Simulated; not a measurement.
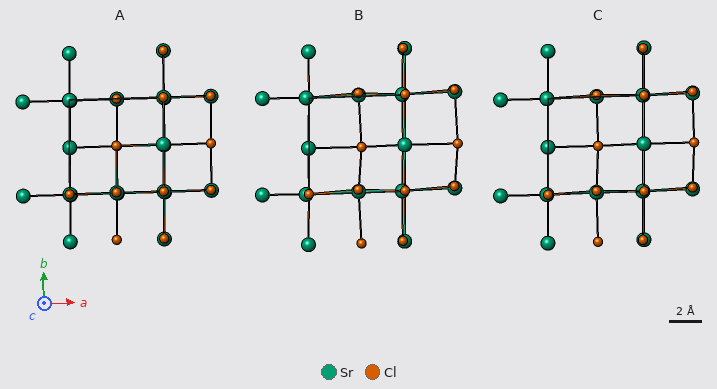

3 geometries from one relaxation of solid Sr₃Cl₄ (a generated structure, set up in P1) (coarse preliminary run), in shuffled order. Style: ball-and-stick. Shown: the cell of the calculation, along the c axis.

The calculation used an electronic-structure code, DFT PBE, scalar-relativistic, plane waves, PAW. (plane-wave cutoff 420 eV; k-point mesh 4 × 4 × 4; occupations gaussian; smearing width 0.2 eV; no spin polarisation; cell and atoms relaxed; force threshold 0.025 eV/Å; at most 60 steps)

Q: Order the frames from highest to lowest energy.

A: B, C, A. They are steps 0, 1, 3, at +74.0 meV per atom, +20.1 meV per atom relative to the last. The atom that moves furthest relative to the cell is a Cl atom (0.37 Å roughly along [−2 1 −2]). By element the largest moves are Cl 0.37 Å, Sr 0.25 Å. The volume changes by −6.9 %, with a 6.084 → 5.950 Å (−2.2 %), b 6.097 → 5.951 Å (−2.4 %), c 6.111 → 5.953 Å (−2.6 %), α 91.0° → 90.4°, β 88.7° → 89.4°, γ 87.9° → 88.6°. Some distances before and after: Cl–Sr 3.363 → 2.978 Å, Cl–Sr 3.329 → 2.977 Å, Cl–Sr 3.278 → 2.980 Å, Cl–Sr 3.237 → 2.979 Å. Bond angles that change, for instance: Cl–Sr–Cl 161.1° → 178.9°, Sr–Cl–Sr 161.1° → 178.9°, Sr–Cl–Sr 167.4° → 179.7°. The space group, which depends on the tolerance, stays P1 (No. 1). Over 2 accepted moves (3 points after the start) the energy falls by 74.0 meV per atom. The largest force component goes from 0.87 to 0.02 eV/Å. Pressure: 0.53 GPa at the start and 0.03 GPa at the end. The SCF was repeated once at an unchanged geometry on a basis and grid sized afresh for the cell, which shifted the energy by less than 0.05 meV per atom at most.

Run time: the PBE cell relaxation behind this (7 atoms in its input) took 1.9 min (wall time) on one thread of Arm Neoverse V2, with a peak memory of 0.52 GiB. Command: `dft run input.yaml --threads 1 --pin off --max-ram 2048MiB --backend cpu --events-out ev --progress --plain --runs-dir out`. The host was shared, so the time is rough. The program was a development build.
